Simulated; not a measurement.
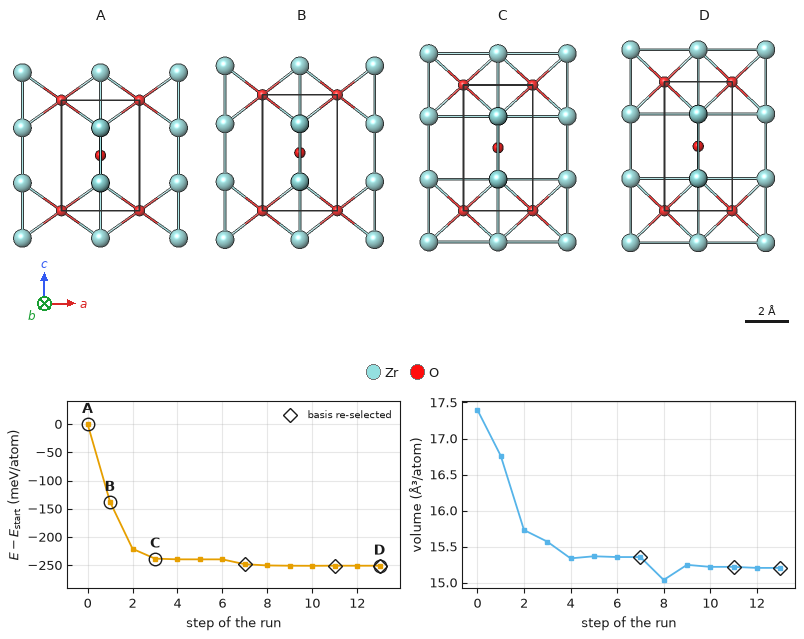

Frames of a relaxation of solid ZrO (a generated structure, set up in P4_2/mmc), marked on the history of the run. A ball-and-stick model of the cell of the calculation, seen along the b axis.

Method: DFT PBE, scalar-relativistic, plane waves, PAW.

Input file:
```yaml
crystal:
  lattice:
    - [3.66443666, 0.0, 0.0]
    - [0.0, 3.66443666, 0.0]
    - [0.0, 0.0, 5.18229602]
  atoms:
    - { symbol: Zr, position: [0.5, 0.5, 0.25] }
    - { symbol: Zr, position: [0.5, 0.5, 0.75] }
    - { symbol: O, position: [0.0, 0.5, 0.0] }
    - { symbol: O, position: [0.5, 0.0, 0.5] }
basis:
  ecutwfc: 420
kpoints:
  mp_grid: { grid: [12, 12, 10] }
hamiltonian:
  xc: pbe
scf:
  occupations: { method: gaussian, width: 0.1 }
output:
  forces: true
  stress: true
  eigenvalues: true
relax:
  adjacent_minimum: "off"
  f_tol: 0.01
  max_steps: 80
  cell: { stress_tol: 0.05 }
```

Run as
```bash
dft run input.yaml --threads 1 --pin off --max-ram 2048MiB --backend cpu --events-out ev --progress --plain --runs-dir out
```

> Describe the path.

The atoms keep their places relative to the cell (all moves are under 0.005 Å). Cell: a = b 3.664 → 3.172 Å (−13.4 %), c 5.182 → 6.043 Å (+16.6 %). Volume −12.6 %. Among the contacts that change: Zr1–Zr1 3.664 → 3.172 Å, Zr1–Zr2 2.591 → 3.021 Å, Zr1–O3 2.244 → 2.190 Å. Among the angles between lasting bonds that change: Zr1–O3–Zr2 70.5° → 87.2°, O3–Zr1–O3 109.5° → 92.8°, Zr1–O3–Zr1 109.5° → 92.8°. The space group stays P4_2/mmc (No. 131). Over 10 accepted moves (13 points after the start) the energy falls by 251 meV per atom. All forces vanish by symmetry, so only the cell relaxes. The pressure goes from −2.64 to 0.00 GPa. At 3 points the geometry stayed and the basis and grid were re-selected for the new cell (energy shift of 8.6 meV per atom at most each time). Cost: 95 s on 1 thread of Intel(R) Xeon(R) 6975P-C (Granite Rapids), with other jobs on the host, peak memory 0.56 GiB. Energy changes below include the shifts from bases selected anew. From step 0 to 1: volume −3.7 %, energy −138 meV per atom. From step 1 to 3: volume −7.1 %, energy −100 meV per atom. From step 3 to 13: volume −2.3 %, energy −12.5 meV per atom.

```json
{"step": "0", "E − E(0), meV/atom": "0.00", "pressure, GPa": "-2.64", "volume, Å³/atom": "17.397", "note": ""}
{"step": "1", "E − E(0), meV/atom": "-138.04", "pressure, GPa": "-2.38", "volume, Å³/atom": "16.761", "note": ""}
{"step": "2", "E − E(0), meV/atom": "-220.99", "pressure, GPa": "1.37", "volume, Å³/atom": "15.730", "note": ""}
{"step": "3", "E − E(0), meV/atom": "-238.43", "pressure, GPa": "-1.33", "volume, Å³/atom": "15.569", "note": ""}
{"step": "4", "E − E(0), meV/atom": "-239.67", "pressure, GPa": "0.51", "volume, Å³/atom": "15.336", "note": ""}
{"step": "5", "E − E(0), meV/atom": "-239.70", "pressure, GPa": "0.04", "volume, Å³/atom": "15.365", "note": ""}
{"step": "6", "E − E(0), meV/atom": "-239.73", "pressure, GPa": "0.01", "volume, Å³/atom": "15.355", "note": ""}
{"step": "7", "E − E(0), meV/atom": "-248.33", "pressure, GPa": "0.55", "volume, Å³/atom": "15.355", "note": "same geometry, new basis"}
{"step": "8", "E − E(0), meV/atom": "-250.48", "pressure, GPa": "0.97", "volume, Å³/atom": "15.037", "note": ""}
{"step": "9", "E − E(0), meV/atom": "-250.97", "pressure, GPa": "-0.02", "volume, Å³/atom": "15.246", "note": ""}
{"step": "10", "E − E(0), meV/atom": "-251.10", "pressure, GPa": "0.01", "volume, Å³/atom": "15.218", "note": ""}
{"step": "11", "E − E(0), meV/atom": "-250.92", "pressure, GPa": "-0.02", "volume, Å³/atom": "15.218", "note": "same geometry, new basis"}
{"step": "12", "E − E(0), meV/atom": "-250.97", "pressure, GPa": "0.00", "volume, Å³/atom": "15.204", "note": ""}
{"step": "13", "E − E(0), meV/atom": "-250.93", "pressure, GPa": "0.00", "volume, Å³/atom": "15.204", "note": "same geometry, new basis"}
```
